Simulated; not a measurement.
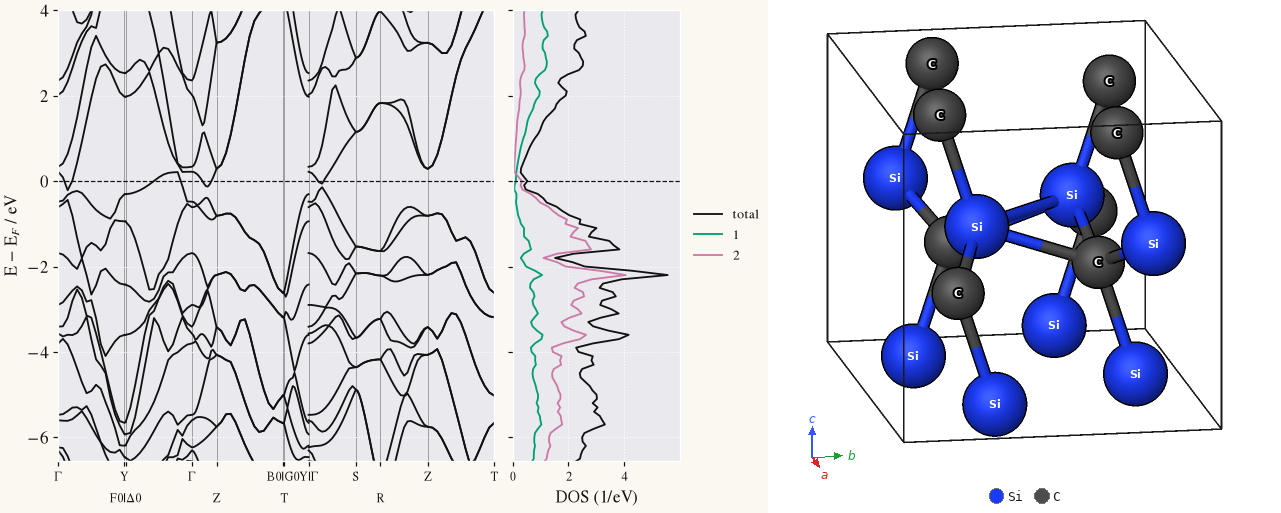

Band structure and density of states, beside the structure. Energies are counted from the Fermi level. The partial curves are projected on Löwdin-orthogonalised atomic shells.

Structure: SiC, space group Aea2, 8 atoms in the cell.

DFT PBE, scalar-relativistic, plane waves, PAW, no spin polarisation, 6×10×10 k mesh, 420 eV cutoff.

**The numbered curves are projections. Which is which? The candidates: C 2p, Si 3p.**

1 is Si 3p; 2 is C 2p.

**Does this material conduct, going by its bands?**

A metal: 2 bands cross the Fermi level along this path.

The structure is an invented one, so it need not be a known or stable phase.

The PBE single point behind this (8 atoms in its input) took 3.4 min (wall time) on one thread of Arm Neoverse V2, with a peak memory of 0.63 GiB. The host was shared with other jobs. The program was a development build.
